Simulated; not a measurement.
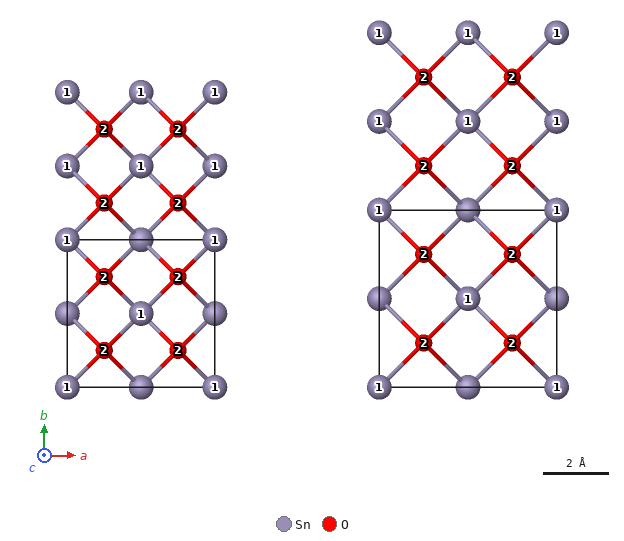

Two geometries of solid SnO (a generated structure, set up in F-43m), drawn at one scale. One is the start of a relaxation, the other its converged end. A ball-and-stick model of the conventional cell (4 times the calculation's cell), repeated 1 × 2 × 1 with one cell outlined, seen along the c axis. Lengths and directions refer to the drawn axes.

The calculation used an electronic-structure code, DFT, PBE, PAW with the program's default frozen-core files, scalar-relativistic. Settings: plane-wave cutoff 420 eV; k-point mesh 12 × 12 × 12; occupations fermi dirac; smearing width 0.08 eV; no spin polarisation; cell and atoms relaxed; force threshold 0.005 eV/Å; at most 80 steps.

> Which one is relaxed?

The right one is the relaxed one. Case: cell and atoms relaxed from a first guess. After 8 accepted moves (10 points after the start) the energy has fallen by 1642 meV per atom. All forces vanish by symmetry, so only the cell relaxes. The pressure goes from 97.81 to 0.04 GPa. The SCF was repeated twice at an unchanged geometry on a basis and grid sized afresh for the cell, which shifted the energy by 155 meV per atom at most. The atoms keep their places relative to the cell (all moves are under 0.005 Å). The drawn cell changes as follows: a = b = c 4.557 → 5.475 Å (+20.2 %); the volume changes by +73.5 %. Near-neighbour distances that change, for instance: Sn1–O2 1.973 → 2.371 Å. The space group stays F-43m (No. 216). Cost: 35 s on 1 thread of Arm Neoverse V1, on a shared host, peak memory 0.35 GiB.
